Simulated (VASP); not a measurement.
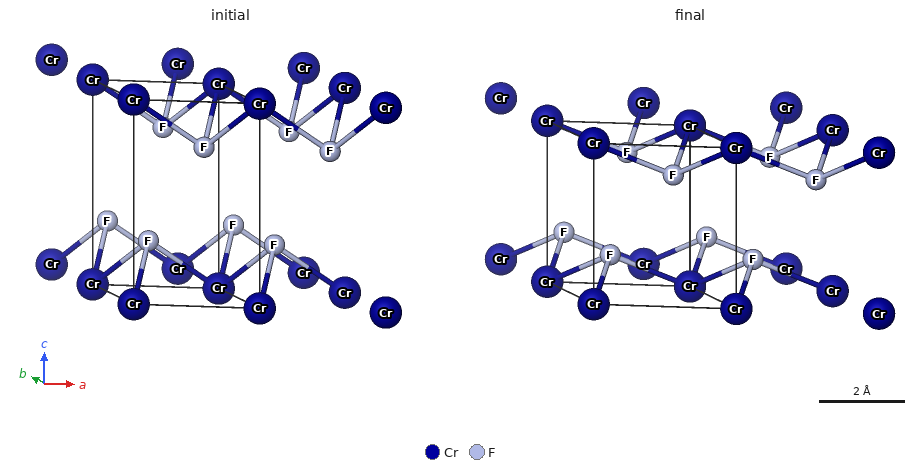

The structure of a crystal of CrF$_{2}$ (a generated structure, set up in P-3m1) before (left) and after (right) a relaxation, at one scale.

A ball-and-stick model of the cell of the calculation, repeated 2 × 2 × 1 with one cell outlined, seen slightly off an axis.

The run lets cell and atoms move.

Level of theory: Kohn-Sham DFT of a periodic cell, revPBE with D4, VASP PAW PBE potentials, recommended in VASP 6.6.1.

Input
```
ALGO = Normal
EDIFF = 1E-6
EDIFFG = -0.01
ENCUT = 600
GGA = RE
IBRION = 2
ISIF = 3
ISMEAR = -1
ISPIN = 2
IVDW = 13
LASPH = True
LCHARG = False
LMAXMIX = 4
LORBIT = 11
LREAL = False
LWAVE = False
MAGMOM = 3 0 0
NELM = 120
NSW = 40
PREC = Accurate
SIGMA = 0.05
```

Launched with:
```bash
cat potpaw_PBE.64/Cr_pv/POTCAR potpaw_PBE.64/F/POTCAR > POTCAR
mpirun -np 1 vasp_std > vasp.out
```

Question: Summarise the run.

Answer: The relaxation stopped without meeting its thresholds, so the last structure isn't shown to be converged. Over 39 geometry steps the energy falls by 197 meV per atom. Largest force component: 0.88 eV/Å at the start, 0.019 eV/Å at the end. Pressure: 0.49 GPa at the start and −0.04 GPa at the end. The largest moves relative to the cell, 0.11 Å, are those of F atoms. Cr stays in place. The drawn cell changes as follows: a = b 3.036 → 3.437 Å (+13.2 %), c 4.898 → 3.851 Å (−21.4 %); the volume changes by +0.7 %. Some distances before and after: Cr–F 2.144 → 2.163 Å. Bond angles that change, for instance: F–Cr–F 90.2° → 105.2°, Cr–F–Cr 90.2° → 105.2°, F–Cr–F 89.8° → 74.8°. The space group stays P-3m1 (No. 164).

The revPBE+D4 cell relaxation behind this (3 atoms in its input) lasted 6.5 min of wall time on one MPI rank of Intel Xeon 6975P-C (Granite Rapids). The host was shared, so the time is rough.
